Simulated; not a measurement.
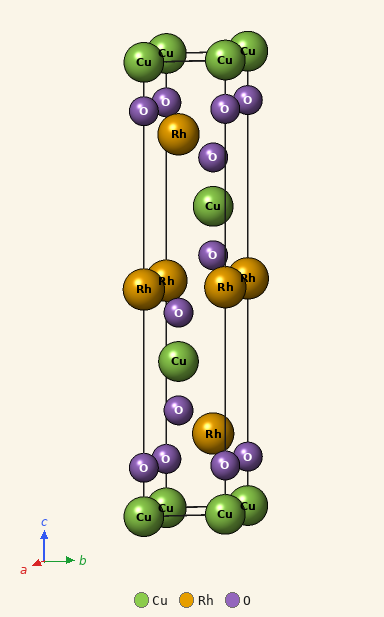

A spheres-only rendering, viewed slightly off an axis. The wireframe shows the conventional unit cell.

CuRhO$_{2}$, delafossite (3R) type, space group R-3m (No. 166), a = 3.086 Å, b = 3.086 Å, c = 16.766 Å, α = 90.00°, β = 90.00°, γ = 120.00°. The structure comes from a structure type filled with these elements by a generator (whether the compound takes this form wasn't checked). The cell was then strained or its atoms displaced on purpose. It went into a calculation with the program.

This one geometry was computed with an electronic-structure code (DFT, plane waves, PAW) at three levels of theory: r2SCAN, HSE06 and PBE. It was relaxed with r2SCAN and then strained.

Q: Which level gives the highest pressure at this volume, and what does that say about its equilibrium volume?

A: Highest: PBE (9.0 GPa), which points to the largest equilibrium volume. Lowest, with the smallest volume: HSE06 (2.5 GPa). Levels within 0.5 GPa of each other can't be told apart.

Q: How does the band gap change with the level of theory?

A: PBE: a gap of 0.77 eV, indirect; r2SCAN: a gap of 1.07 eV, indirect; HSE06: a gap of 2.30 eV, indirect.

Q: Collect the results in a table.

A:
| level | cutoff (eV) | k-mesh of the run's cell | gap (eV) | pressure (GPa) |
| --- | --- | --- | --- | --- |
| r2SCAN | 500 | 10×10×10 | 1.07 | 4.0 |
| HSE06 | 420 | 6×6×6 | 2.30 | 2.5 |
| PBE | 420 | 10×10×10 | 0.77 | 9.0 |

Gaps are taken on the k-mesh or band path of each run.

Wall times with 4 atoms in the input: PBE single point, 1.6 s; r2SCAN single point, 3.7 s; HSE06 single point, 48 s. They ran on 4 threads (processor not recorded). Launch command: `dft run input.yaml --threads 4 --pin off --max-ram 3686MiB --backend cpu --events-out ev --progress --plain --runs-dir out`. This isn't a like-for-like benchmark. The program was a development build.
